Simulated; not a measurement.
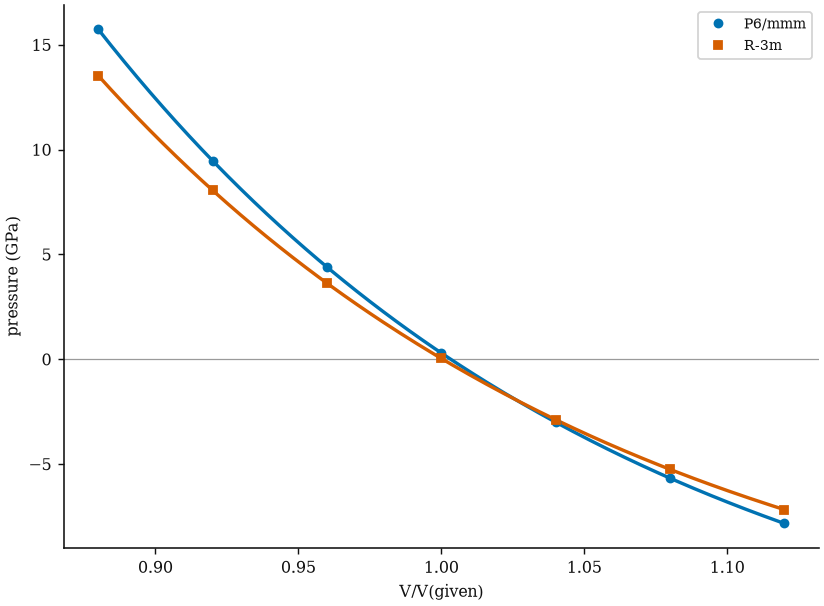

The figure shows the pressure against V/V(given), with one curve for each structure, for As.

How it was computed, with an electronic-structure code: plane-wave DFT, scalar-relativistic PAW made under PBE with cores redone for the functional, no dispersion; the given relaxed cell is scaled uniformly, energy at zero smearing counts from the unscaled cell, pressure at the given Fermi-Dirac smearing is positive in compression. Level: PBEsol, no spin polarisation.

wave cutoff 420 eV; smearing width 0.1 eV.

Settings that differ: P6/mmm: k mesh 9×9×13; R-3m: k mesh 17×17×17; V(given) differs: P6/mmm 18.33 Å³/atom, R-3m 20.85 Å³/atom.

Give the values behind the plot as a table.

P6/mmm:
```csv
V/V(given),pressure (GPa)
0.88,15.74
0.92,9.47
0.96,4.40
1.00,0.30
1.04,-3.00
1.08,-5.67
1.12,-7.83
```

R-3m:
```csv
V/V(given),pressure (GPa)
0.88,13.53
0.92,8.06
0.96,3.63
1.00,0.04
1.04,-2.88
1.08,-5.25
1.12,-7.17
```

Note: bonds stretch with the cell, so the curve is stiffer than the relaxed crystal (R-3m).

Time and hardware: 14 timed runs behind this (PBEsol equation of state; inputs of 2 to 3 atoms) took 5.7 to 9 s of wall time each (median 7.3 s), on 2 to 4 threads (processor not recorded). The program was a development build.
